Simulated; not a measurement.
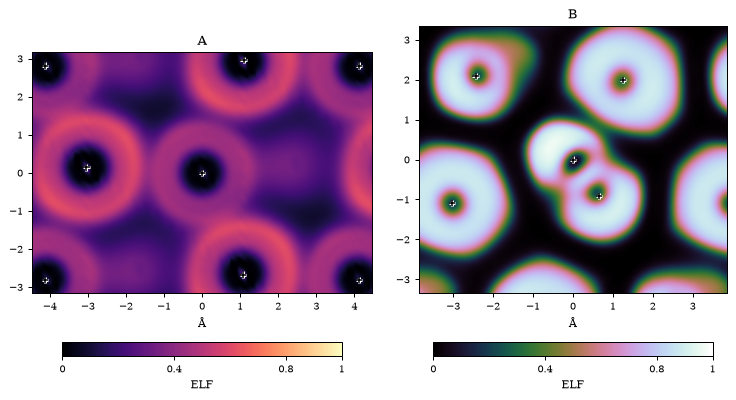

The ELF of 2 systems, each on a plane through atoms (crosses mark nuclei in the plane).

The calculation used DFT, PBEsol, plane waves, PAW.

System 1: GaGeTe, the (001) plane of the conventional cell. Space group C2; a structure from a database of computed crystals, not necessarily the ambient phase; started from the NaBeAs-194 prototype, which need not be the ambient phase; changed on purpose from its base cell (shaken).

```
CELL_PARAMETERS angstrom
0.00696 8.24285 0.01531
5.62816 0.00484 -0.00172
-0.00618 -0.01165 -5.96894
ATOMIC_POSITIONS crystal
Ga 0.00000 0.01544 0.00000
Ga 0.50000 0.51544 0.00000
Ga 0.99994 0.01664 0.49994
Ga 0.49994 0.51664 0.49994
Ge 0.20053 0.47052 0.74921
Ge 0.70053 0.97052 0.74921
Ge 0.29940 0.96971 0.25124
Ge 0.79940 0.46971 0.25124
Te 0.33218 0.99545 0.75031
Te 0.83218 0.49545 0.75031
Te 0.16769 0.49531 0.25010
Te 0.66769 0.99531 0.25010
```

System 2: NClO, the (111) plane of the conventional cell. Space group P2₁; a structure from a database of computed crystals, not necessarily the ambient phase; started from the AlClO-59 prototype, which need not be the ambient phase; changed on purpose from its base cell (shaken).

> Match each panel to its system.

Panel A is system 1, GaGeTe: the plane holds Ge and Te. Ge–Te (2.88 Å): the ELF peaks at about 0.60 in the valence shell of Te, 1.3 Å from its nucleus, and is about 0.55 at the midpoint. Panel B is system 2, NClO: the plane holds N, Cl and O. N–O (1.12 Å): the ELF peaks at about 0.80 between the atoms (inside overlapping PAW spheres, so only a guide) (a multiple bond).

Cost: of two timed runs behind this (PBEsol relaxation; inputs of 6 atoms), the shorter took 6.9 min of wall time and the longer 13 min, on 2 threads of Arm Neoverse V1 or Arm Neoverse V2. Launch command: `dft run input.yaml --threads 2 --pin off --max-ram 2211MiB --backend cpu --events-out ev --progress --plain --runs-dir out`. The hosts were shared with other jobs. The program was a development build.
